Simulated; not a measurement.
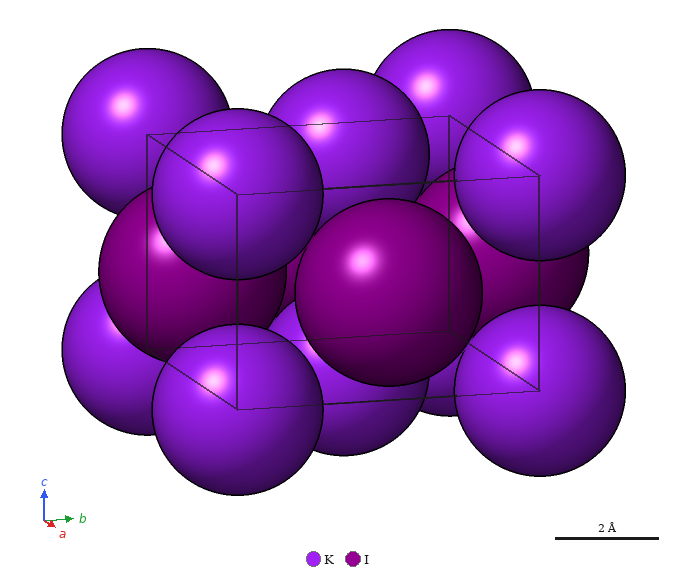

View slightly off an axis, drawn as a space-filling model. The conventional unit cell is drawn as a box.

KI, space group Cmmm (No. 65), a = 5.975 Å, b = 6.161 Å, c = 4.291 Å, α = 90.00°, β = 90.00°, γ = 90.00°. The initial geometry was a structure type filled with these elements by a generator (whether the compound takes this form wasn't checked). The cell was then strained or its atoms displaced on purpose. The program was used for an electronic-structure calculation on it.

This one geometry was computed with an electronic-structure code (DFT, plane waves, PAW) at three levels of theory: HSE06, PBE and r2SCAN. It was relaxed with r2SCAN and then strained.

Question: How does the band gap change with the level of theory?

Answer: PBE: a gap of 3.34 eV, indirect; r2SCAN: a gap of 4.04 eV, indirect; HSE06: a gap of 4.31 eV, indirect.

Question: Collect the results in a table.

Answer:
| level | cutoff (eV) | k-mesh of the run's cell | gap (eV) | pressure (GPa) |
| --- | --- | --- | --- | --- |
| HSE06 | 420 | 4×4×4 | 4.31 | 0.3 |
| PBE | 420 | 6×6×6 | 3.34 | 0.5 |
| r2SCAN | 500 | 6×6×6 | 4.04 | 0.0 |

Gaps are taken on the k-mesh, the band path or extra points of each run.

Wall times with 2 atoms in the input: PBE single point, 2.7 s; r2SCAN single point, 6 s; HSE06 single point, 39 s. They ran on 4 threads (processor not recorded). Launch command: `dft run input.yaml --threads 4 --pin off --max-ram 3686MiB --backend cpu --events-out ev --progress --plain --runs-dir out`. Each time covers all that its run computed. The program was a development build.
